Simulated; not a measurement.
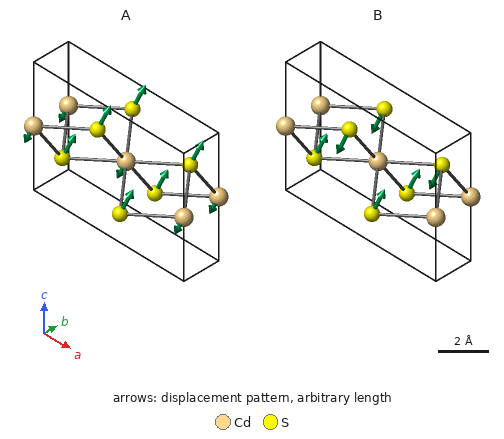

Modes of a crystal of CdS$_{2}$ (a generated structure), space group C2/m (No. 12), at the zone centre. Displacements are drawn as green arrows; their common scale and sign are arbitrary. A ball-and-stick model of the conventional cell (2 times the calculation's cell), seen slightly off an axis. Lengths and directions refer to the drawn axes.

Theory: DFT PBE, scalar-relativistic, plane waves, PAW.

The frequencies depend somewhat on the k-mesh and the smearing.

> Which are infrared-active and which Raman-active?

A is B_u, infrared-active by symmetry (139 cm⁻¹). B is A_g, Raman-active by symmetry (475 cm⁻¹). The crystal has a centre of inversion, so no mode is both. In a metal the free carriers screen the infrared response.

Cost: the PBE phonon run behind this took 9.6 min on one thread of Intel Xeon Platinum 8375C (Ice Lake), with a peak memory of 2 GiB. The host was shared, so the time is rough. The program was a development build.
